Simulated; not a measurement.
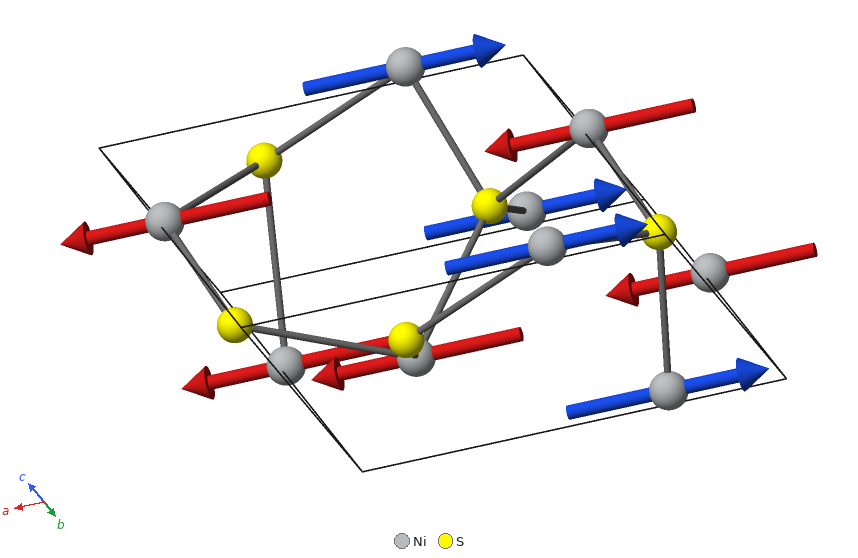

Structure drawing (ball-and-stick), viewed from a general direction. Thin lines show the simulation cell, with boundary atoms drawn in all their periodic places. Arrows are the site magnetic moments above 0.25 μB (those induced on non-metal atoms are left out); longer means larger, in their computed directions (spin part only); red points roughly along the largest moment (counted as +), blue roughly against it and purple across it.

This is the lowest state found for NiS. Electronic-structure method: DFT, PAW plane waves, r2SCAN+U, spin-orbit. Parameters: an energy cutoff of 500 eV, k-mesh 4×4×6, Fermi-Dirac smearing of 0.1 eV, U = 5.06 eV and J = 0.97 eV on Ni d, spinor wavefunctions.

Describe the spin arrangement.

Answer. Ferrimagnetic (within this cell). Site moments: 2 Ni +1.4 to +1.5 μB and 1 Ni −1.3 μB. The net spin moment of the whole cell is 2.0 μB, including what lies between the atoms and on sites without an arrow.

Note that this is a known structure type with the cell strained and the atoms shaken on purpose, and that it hasn't been relaxed. The program was used for an electronic-structure calculation on it.

At this level of theory the cell isn't at rest (compressed, at 18 GPa and force components up to 4.4 eV/Å), so its distances can differ from those at equilibrium, the more so the softer the solid, and its magnetic state may change on relaxation.

Cost: the run behind this (6 atoms in its input) took 11 min of wall time on 2 threads (processor not recorded). The program was a development build.
